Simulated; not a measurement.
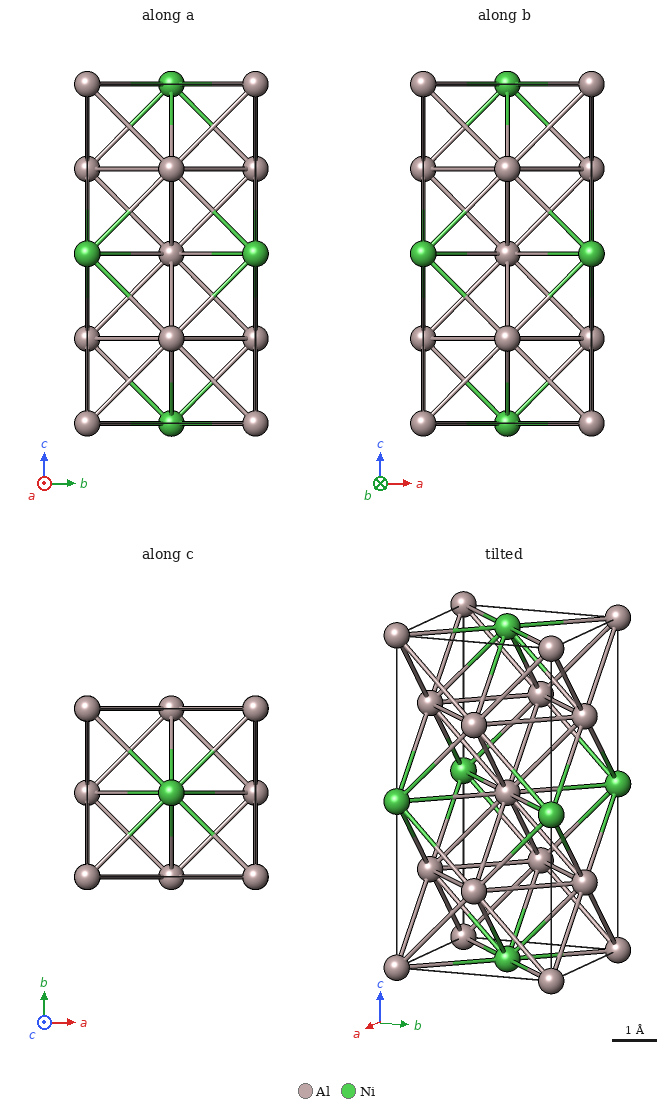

A ball-and-stick rendering, viewed along the a axis, along the b axis, along the c axis and slightly off an axis. The edges of the conventional unit cell are marked.

Lattice parameters: a = 3.838 Å, b = 3.838 Å, c = 7.739 Å, α = 90.00°, β = 90.00°, γ = 90.00°.

Put the structure into a table of Wyckoff sites.

Answer. Space group I4/mmm (No. 139).
| atom | site | x | y | z |
| --- | --- | --- | --- | --- |
| Al | 4d | 0.5000 | 0.0000 | 0.2500 |
| Al | 2a | 0.0000 | 0.0000 | 0.0000 |
| Ni | 2b | 0.5000 | 0.5000 | 0.0000 |

The structure was taken from a structure type filled with these elements by a generator (whether the compound takes this form wasn't checked). The geometry was optimised with DFT PBE, scalar-relativistic, plane waves, PAW.

The PBE cell relaxation behind this (4 atoms in its input) needed 3.2 min of wall time on one thread of Intel Xeon at 2.5 GHz (Skylake/Cascade Lake), with a peak memory of 0.62 GiB. The host was shared, so the time is rough. The program was a development build.
